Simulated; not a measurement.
# ScF3: what the fields show

```xyz
16
Lattice="5.6030 0.0000 0.0000 -2.8015 4.8523 0.0000 0.0000 0.0000 9.8738" Properties=species:S:1:pos:R:3 pbc="T T T"
Sc    0.0000    0.0000    4.9369
Sc    0.0000    0.0000    0.0000
Sc    2.8015    1.6174    2.4684
Sc    0.0000    3.2349    7.4053
F     2.8015    3.1952    3.7625
F     4.1679    0.8285    3.7625
F     1.4351    0.8285    3.7625
F     1.3664    4.0238    6.1113
F    -1.3664    4.0238    6.1113
F     0.0000    1.6571    6.1113
F     2.8015    3.1952    1.1744
F     4.1679    0.8285    1.1744
F     1.4351    0.8285    1.1744
F     1.3664    4.0238    8.6994
F    -1.3664    4.0238    8.6994
F     0.0000    1.6571    8.6994
```

Space group P6₃/mmc; a structure generated by program, which may or may not match a known phase.

Theory: DFT PBE, scalar-relativistic, plane waves, PAW.

In a PAW calculation such maps are meaningful between the atoms, not at the nuclei.

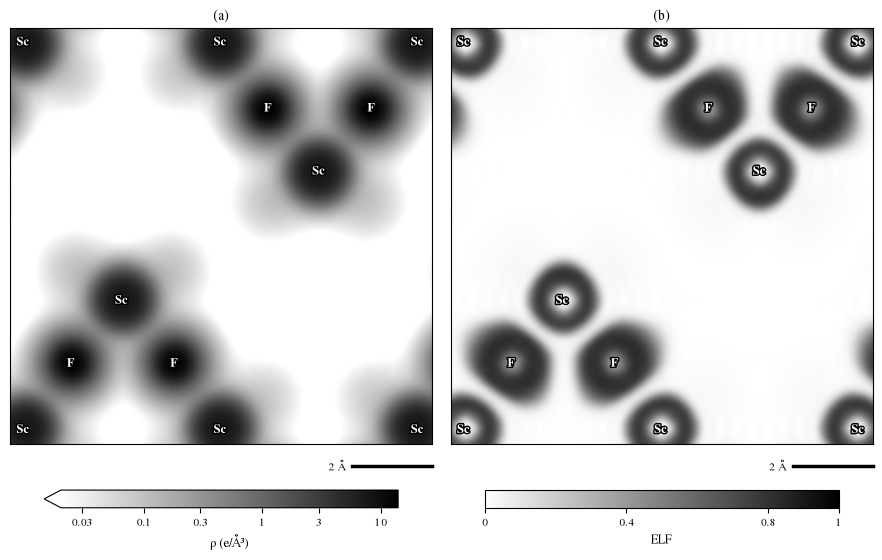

Figure 1. (a) valence pseudo-density; (b) electron localisation function on the (110) plane of the conventional cell.

What do the fields say about this system?

- The section cuts through Sc and F sites.
- Sc–F (2.03 Å): ρ at the midpoint is about 0.52 e/Å³; the ELF peaks at about 0.80 in the valence shell of F, 0.6 Å from its nucleus, and drops to about 0.10 between the two atoms; no shared electron pair shows on this line.
- The density dies away to nearly zero in the voids.
- The features right at Sc lie inside the PAW spheres, where the map follows smoothed inner orbitals and isn't to be read closely.

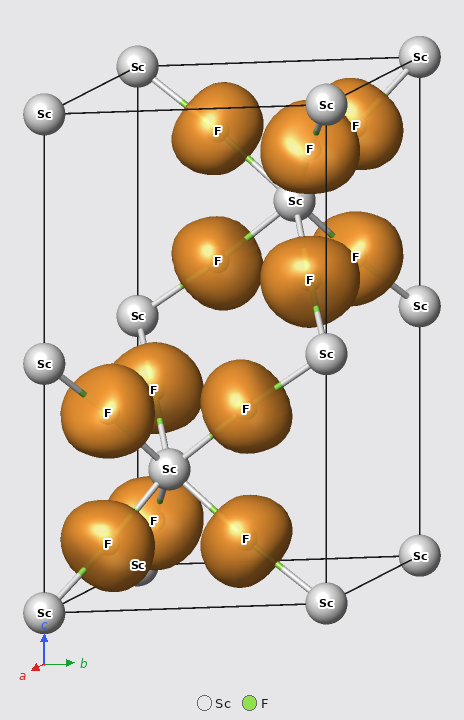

Figure 2. Isosurface of the electron localisation function at 0.6 (orange), seen slightly off an axis. Only the valence region is drawn (cores and ρ < 0.01 e/Å³ removed). Sticks mark near contacts.

Where are the electrons localised?

At this value the surface marks out twelve regions wrapped around F (the valence shell of each), counted in one cell of 16 atoms. Regions shared between cells count once.

Does the calculation make it a metal, or give it a gap?

It is gapped, with a Kohn–Sham gap of 5.8 eV on the k-point mesh, an upper bound to the gap of this method.

Cost: the PBE cell relaxation behind this (16 atoms in its input) needed 19 s (wall time) on 4 threads of Arm Neoverse V1, with a peak memory of 0.96 GiB. Command: `dft run input.yaml --threads 4 --pin off --max-ram 8192MiB --backend cpu --events-out ev --progress --plain --runs-dir out`. The host was shared with other jobs. The program was a development build.
